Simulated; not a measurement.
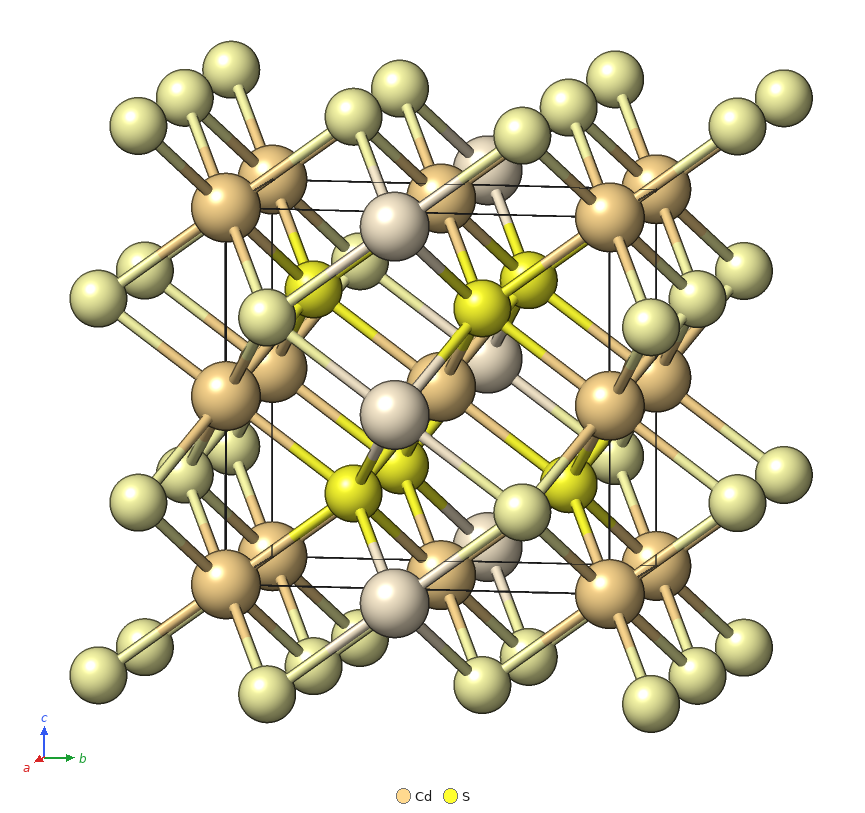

An orthographic ball-and-stick view of the structure, slightly off an axis. The edges of the conventional unit cell are marked. Every bond is drawn to its end, so some atoms lie outside the box, in fainter colours.

CdS, space group Cmcm (No. 63), a = 3.939 Å, b = 6.653 Å, c = 6.445 Å, α = 90.00°, β = 90.00°, γ = 90.00°. Source of the structure: a structure type filled with these elements by a generator (whether the compound takes this form wasn't checked). The cell was then strained or its atoms displaced on purpose. It went into a calculation with the program.

This one geometry was computed with an electronic-structure code (DFT, plane waves, PAW) at three levels of theory: PBE, HSE06 and r2SCAN. It was relaxed with r2SCAN and then strained.

**Which level gives the highest pressure at this volume, and what does that say about its equilibrium volume?**

Highest: PBE (0.0 GPa), which points to the largest equilibrium volume. Lowest, with the smallest volume: HSE06 (-1.8 GPa) and r2SCAN (-1.8 GPa). Levels within 0.5 GPa of each other can't be told apart.

**How does the band gap change with the level of theory?**

PBE: a gap of 0.54 eV, direct; r2SCAN: a gap of 1.13 eV, direct; HSE06: a gap of 1.51 eV, direct.

**Collect the results in a table.**

| level | cutoff (eV) | k-mesh of the run's cell | gap (eV) | pressure (GPa) |
| --- | --- | --- | --- | --- |
| PBE | 420 | 12×12×4 | 0.54 | 0.0 |
| HSE06 | 420 | 6×6×4 | 1.51 | -1.8 |
| r2SCAN | 500 | 12×12×4 | 1.13 | -1.8 |

Gaps are taken on the k-mesh, the band path or extra points of each run.

Wall time of the runs with 4 atoms in the input: PBE single point, 2.6 s; r2SCAN single point, 5.4 s; HSE06 single point, 50 s. They ran on 4 threads (processor not recorded). Launch command: `dft run input.yaml --threads 4 --pin off --max-ram 3686MiB --backend cpu --events-out ev --progress --plain --runs-dir out`. This isn't a like-for-like benchmark. The program was a development build.
